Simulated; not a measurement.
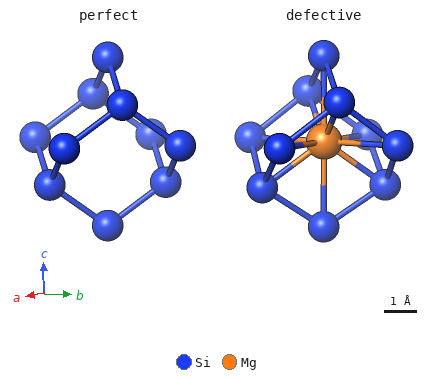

Left: perfect Si. Right: the same region with one point defect, after relaxing the atoms in a supercell of 64 sites. A ball-and-stick model of the atoms within 3.3 Å of one point, seen from a free direction.

These are results of DFT, PBEsol, PAW, plane waves, not measurements. Settings: plane-wave cutoff 420 eV; k-point mesh 1 × 1 × 1; mesh shifted by (0.25, 0.25, 0.25); collinear spin. Fermi-Dirac smearing of 0.01 eV. A uniform background neutralises the charged cell. The axes drawn are those of the host's conventional cell.

### Which defect is it?

An extra magnesium atom is put between the host's atoms (an interstitial).

The charge state of the cell is +1.

### How does the lattice respond?

The Mg atom starts at a place that has, in the undisturbed host, about 10 Si at 2.35 to 2.72 Å around it and ends with 10 Si at 2.50 to 2.77 Å. Of the host's atoms, a silicon atom moves furthest from its site, by 0.17 Å. The cell's net moment is 0.97 μB.

Limits of the set-up: the cell is charged, on a uniform background, and energies carry no finite-size correction.

Time and hardware: the PBEsol relaxation behind this (65 atoms in its input) needed 6.5 s (wall time) on one NVIDIA GB300 GPU, with 8 threads of Arm Neoverse V2. The command was `dft run in.yaml --threads 8 --pin off --max-ram 118750MiB --runs-dir r --events-out ev --progress --plain --backend cuda --devices 0,`. The machine was shared, and the program was a development build.
